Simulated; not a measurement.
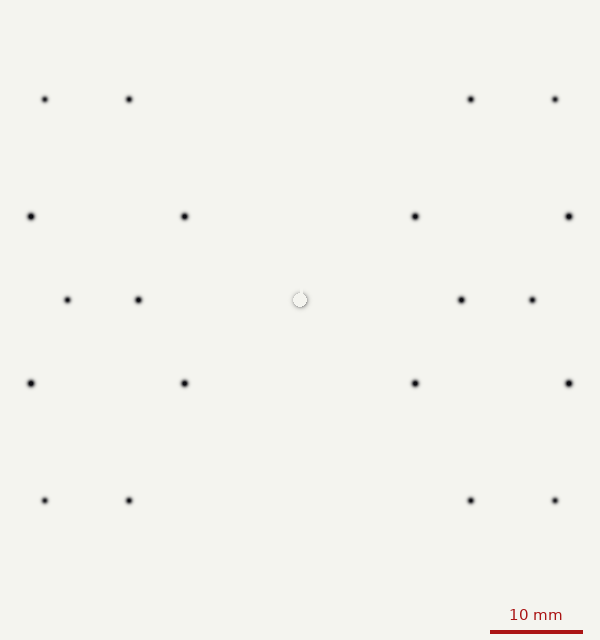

Simulated X-ray rotation photograph: Cu Kα radiation (λ = 1.5418 Å), cylindrical film of radius 28.65 mm unrolled, rotation axis vertical and normal to the beam, kinematic intensities without Lorentz or polarisation factors, the film spanning ±63° about the beam; spots down to d = 1.46 Å.

**What lattice repeat along the rotation axis do the layer lines give?**

The first layer line lies 9.2 mm from the equator, so tan ν = 0.320, sin ν = 0.305 and the period is λ/sin ν = 5.06 Å. Further lines follow at 22.0 mm.

The crystal is Y, space group Fm-3m (No. 225), a = 5.060 Å. Structure: coordinates from a relaxation with the program, DFT PBE, scalar-relativistic, plane waves, PAW; the starting structure was generated, so it need not be a known form of this composition.

**About which axis was it rotated?**

About [001] (or an equivalent direction), whose length in the conventional cell is 5.060 Å.

Time and hardware: the PBE cell relaxation behind this needed 1.2 s of wall time on 4 threads (processor not recorded). The program was a development build.
